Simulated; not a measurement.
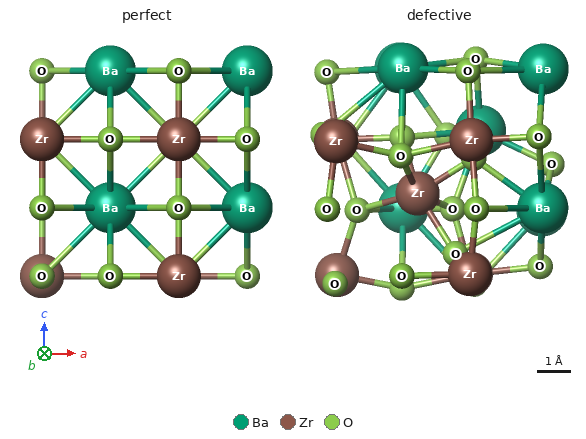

Left: perfect BaZrO$_{3}$. Right: the same region with a pair of point defects, after relaxing the atoms in a supercell of 40 sites. The picture is a ball-and-stick view of the atoms within 5.4 Å of one point, seen along the b axis.

Theory: DFT, PBEsol, PAW, plane waves. Settings: plane-wave cutoff 420 eV; k-point mesh 1 × 1 × 1; mesh shifted by (0.25, 0.25, 0.25); no spin polarisation. Fermi-Dirac smearing of 0.01 eV. The axes drawn are those of the host's conventional cell.

### What kind of defect was made?

A zirconium atom is replaced by barium and a barium atom is replaced by zirconium, the two sites 3.6 Å apart.

The charge state of the cell is 0.

### What does the relaxation do around it?

In the host the Zr atom has 6 O at 2.09 Å; the Ba atom ends with 6 O at 2.42 to 2.55 Å. In the host the Ba atom has 12 O at 2.96 Å; the Zr atom ends with 6 O at 2.08 to 2.23 Å. Of the host's atoms, an oxygen atom moves furthest from its site, by 0.86 Å. The Ba atom itself moves about 0.47 Å from where it was put, the exact value depending on how a shift of the host is counted. The Zr atom itself moves about 0.76 Å from where it was put, the exact value depending on how a shift of the host is counted.

Limits of the set-up: the periodic images lie only 8.4 Å apart, so the values are limited by the cell's size.

The PBEsol relaxation behind this (40 atoms in its input) needed 4.9 min (wall time) on 8 threads of Intel Xeon Platinum 8259CL. Launch command: `dft run in.yaml --threads 8 --pin off --max-ram 13300MiB --runs-dir r --events-out ev --progress --plain`. The machine was shared, and the program was a development build.
